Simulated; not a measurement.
**ZnSe2: density, localisation and related maps**

Input file:

```
crystal:
  lattice:
    - [5.78606725, 0.0, 0.0]
    - [0.0, 5.78606725, 0.0]
    - [0.0, 0.0, 3.86781413]
  atoms:
    - { symbol: Zn, position: [0.5, 0.5, 0.5] }
    - { symbol: Zn, position: [0.0, 0.0, 0.0] }
    - { symbol: Se, position: [0.695572, 0.695572, 0.0] }
    - { symbol: Se, position: [0.804428, 0.195572, 0.5] }
    - { symbol: Se, position: [0.304428, 0.304428, 0.0] }
    - { symbol: Se, position: [0.195572, 0.804428, 0.5] }
kpoints:
  mp_grid: { grid: [4, 4, 6] }
hamiltonian:
  xc: pbesol
scf:
  occupations: { method: fermi_dirac, width: 0.03 }
relax:
  f_tol: 0.01
  cell: {}
  max_steps: 120
output:
  write_density: true
  write_potential: true
  elf: true
  volumetric_format: npy
```

Launched as:

```sh
dft run input.yaml --threads 2 --pin off --max-ram 2211MiB --backend cpu --events-out ev --progress --plain --runs-dir out
```

Below, planes, directions and counts refer to the conventional cell (a = 5.89 Å, b = 5.89 Å, c = 3.78 Å, α = 90.00°, β = 90.00°, γ = 90.00°).

The fields are those of the run's last geometry, not of the input's.

Space group P4₂/mnm; a cell that goes back to a database of computed crystals (as listed there, or changed since), not necessarily the ambient phase; started from the MgH2-136 prototype, which need not be the ambient phase.

All numbers below come from an electronic-structure code, DFT, PBEsol, plane waves, PAW.

Core electrons are frozen (PAW), and the valence fields are smoothed inside the atomic spheres.

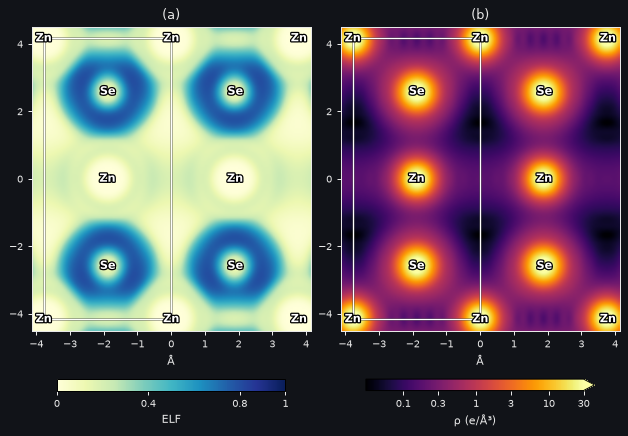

Figure 1. (a) electron localisation function; (b) valence charge density (pseudo) on the (11̄0) plane of the conventional cell.

Read the bonding off the picture.

Answer. The plane passes through Zn and Se nuclei. Zn–Se (2.46 Å): the density is about 0.44 e/Å³ at the midpoint; the ELF is about 0.55 at the midpoint. Zn–Se (2.59 Å): ρ is about 0.33 e/Å³ halfway; the ELF is about 0.45 at the midpoint. Between the atoms the lowest density in this plane is 0.03 e/Å³.

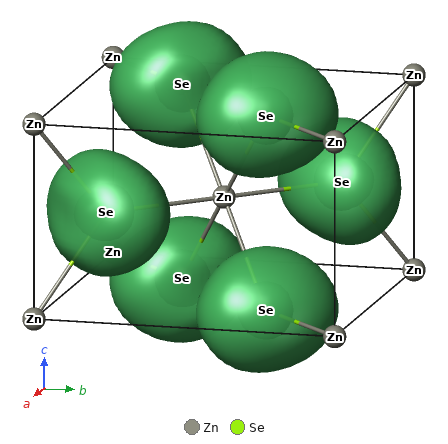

Figure 2. Isosurface of the ELF at 0.65 (green), seen slightly off an axis. Core shells and regions of very low density are left out. Sticks mark near contacts.

Identify the bonds, lone pairs and shells in this picture.

Answer. At this value the surface marks out four regions wrapped around Se (the valence shell of each), counted in one cell of 6 atoms. Any copies at cell faces, edges or corners count once.

Cost: the PBEsol relaxation behind this (6 atoms in its input) took 39 s (wall time) on 2 threads of Arm Neoverse V1, with a peak memory of 0.49 GiB. The host was shared, so the time is rough. The program was a development build.
